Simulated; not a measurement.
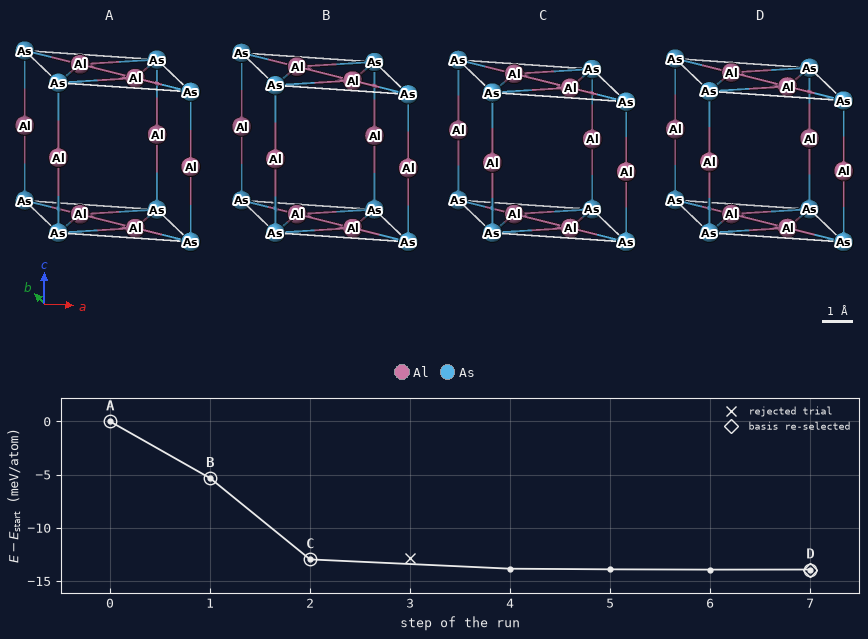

Frames of a relaxation of a crystal of Al₃As (a generated structure, set up in P6/mmm), marked on the history of the run. A ball-and-stick model of the cell of the calculation, seen slightly off an axis.

The calculation used DFT PBE, scalar-relativistic, plane waves, PAW. Settings: plane-wave cutoff 420 eV; k-point mesh 12 × 12 × 10; occupations gaussian; smearing width 0.1 eV; no spin polarisation; cell and atoms relaxed; force threshold 0.01 eV/Å; at most 80 steps.

Question: Describe the path.

Answer: Over 5 accepted moves (7 points after the start) the energy falls by 13.9 meV per atom. All forces vanish by symmetry, so only the cell relaxes. Pressure: −0.20 GPa at the start and 0.00 GPa at the end. The line search rejected the trial step at point 3 of the run, counted from 0. At 1 point the geometry stayed and the basis and grid were re-selected for the new cell (energy shift of less than 0.05 meV per atom at most each time). The atoms keep their places relative to the cell (all moves are under 0.005 Å). The volume changes by −2.8 %, with a = b 4.714 → 4.787 Å (+1.5 %), c 5.300 → 4.999 Å (−5.7 %). Near-neighbour distances that change, for instance: Al–As 2.650 → 2.499 Å, Al–As 2.722 → 2.764 Å, Al–Al 2.722 → 2.764 Å. The space group stays P6/mmm (No. 191). Cost: 82 s on 1 thread of Arm Neoverse V2, with other jobs on the host, peak memory 0.46 GiB. Energy changes below include the shifts from bases selected anew. From step 0 to 1: volume −0.7 %, energy −5.3 meV per atom. From step 1 to 2: volume −3.6 %, energy −7.6 meV per atom. From step 2 to 7: volume +1.6 %, energy −1.0 meV per atom.

```
step  E − E(0), meV/atom  pressure, GPa  volume, Å³/atom                      note
   0                0.00          -0.20           25.500                          
   1               -5.32          -0.27           25.314                          
   2              -12.95           0.70           24.413                          
   3              -12.81          -0.37           25.053                  rejected
   4              -13.83          -0.03           24.823                          
   5              -13.89           0.01           24.788                          
   6              -13.91           0.00           24.797                          
   7              -13.91           0.00           24.797  same geometry, new basis
```
